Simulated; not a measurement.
```yaml
crystal:
  lattice:
    - [3.47089, 0.00000, 0.00000]
    - [-1.73545, 3.00588, 0.00000]
    - [0.00000, 0.00000, 5.82912]
  atoms:
    - { symbol: Mg, position: [0.00000, 0.00000, 0.00000] }
    - { symbol: Cl, position: [0.33333, 0.66667, 0.24294] }
    - { symbol: Cl, position: [0.66667, 0.33333, 0.75706] }
```

Space group P-3m1; started from the 1T (CdI2) bulk prototype, which need not be the ambient phase; changed on purpose from its base cell (biaxial xy strain -4.2%); computed pressure about 5 GPa in this cell.

These are results of DFT, HSE06, plane waves, PAW, not measurements.

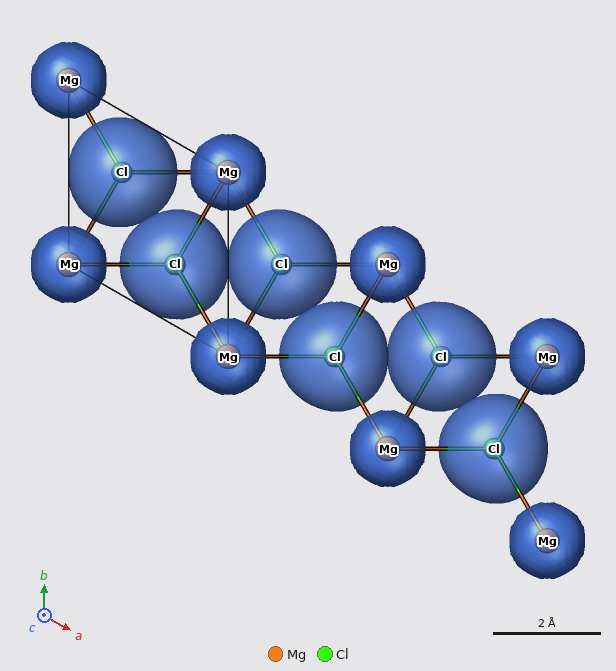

MgCl$_{2}$. Isosurface of the valence pseudo-density at 0.5 e/Å³ (blue), seen along the c axis. Sticks mark near contacts.

In a PAW calculation such maps are meaningful between the atoms, not at the nuclei.

How is the density connected at this value?

Answer. At this value the density breaks into separate islands; it holds about 75 % of the electrons treated as valence (semicore included). It bridges none of the near contacts. It is pinched off along the shortest Mg–Cl (2.45 Å) contacts. On the grid the lowest density along these lines, outside the cores, is 0.22 e/Å³ (Mg–Cl, 2.45 Å).

The HSE06 single point behind this (3 atoms in its input) took 12 s of wall time on 4 threads (processor not recorded). The command was `dft run input.yaml --threads 4 --pin off --max-ram 3686MiB --backend cpu --events-out ev --progress --plain --runs-dir out`. The program was a development build.
